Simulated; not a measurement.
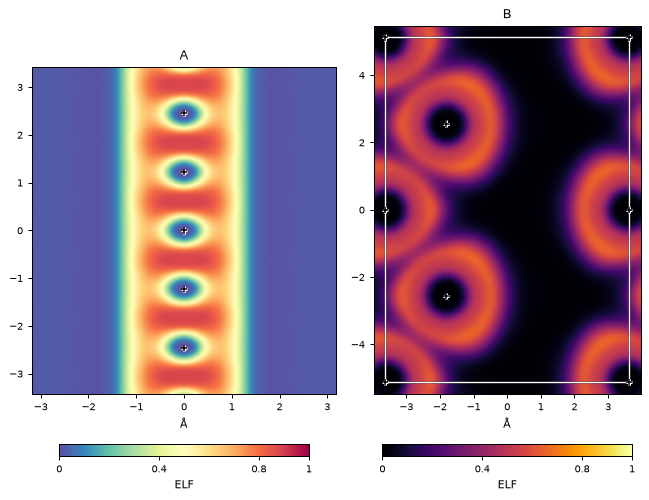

The electron localisation function of 2 systems, each on a plane through atoms (crosses mark nuclei in the plane).

Computed with DFT, PBEsol, plane waves (420 eV) with PAW, scalar-relativistic.

System 1: Te, the (101) plane of the conventional cell. Space group Fd-3m; set up as Te, diamond; a generated structure, not necessarily the stable one; changed on purpose from its base cell (volume × 1.08).

```
CELL_PARAMETERS angstrom
7.24326 0.00000 0.00000
0.00000 7.24326 0.00000
0.00000 0.00000 7.24326
ATOMIC_POSITIONS crystal
Te 0.75000 0.25000 0.25000
Te 0.25000 0.75000 0.25000
Te 0.25000 0.25000 0.75000
Te 0.75000 0.75000 0.75000
Te 0.50000 0.00000 0.00000
Te 0.00000 0.50000 0.00000
Te 0.00000 0.00000 0.50000
Te 0.50000 0.50000 0.50000
```

System 2: C, the (100) plane of the conventional cell. Space group P6/mmm; set up as C, omega (AlB2-type); a generated structure, not necessarily the stable one; changed on purpose from its base cell (volume × 0.88); computed pressure about 28 GPa in this cell.

```
C
1.0
     5.67456    0.00000    0.00000
    -2.83728    4.91431    0.00000
     0.00000    0.00000    1.22924
C
3
Direct
  0.00000 0.00000 0.00000
  0.33333 0.66667 0.50000
  0.66667 0.33333 0.50000
```

Q: Which map belongs to which system?

A: Panel A is system 2, C: the plane holds C. C–C (1.23 Å): the ELF peaks at about 0.90 between the atoms. Panel B is system 1, Te: the plane holds Te. Te–Te (3.14 Å): the ELF is about 0.45 at the midpoint.

Timing: of two timed runs behind this (PBEsol equation of state; inputs of 2 to 3 atoms), the shorter took 1.6 s of wall time and the longer 2 s, on 2 threads of Arm Neoverse V2. The hosts were shared with other jobs. The program was a development build.
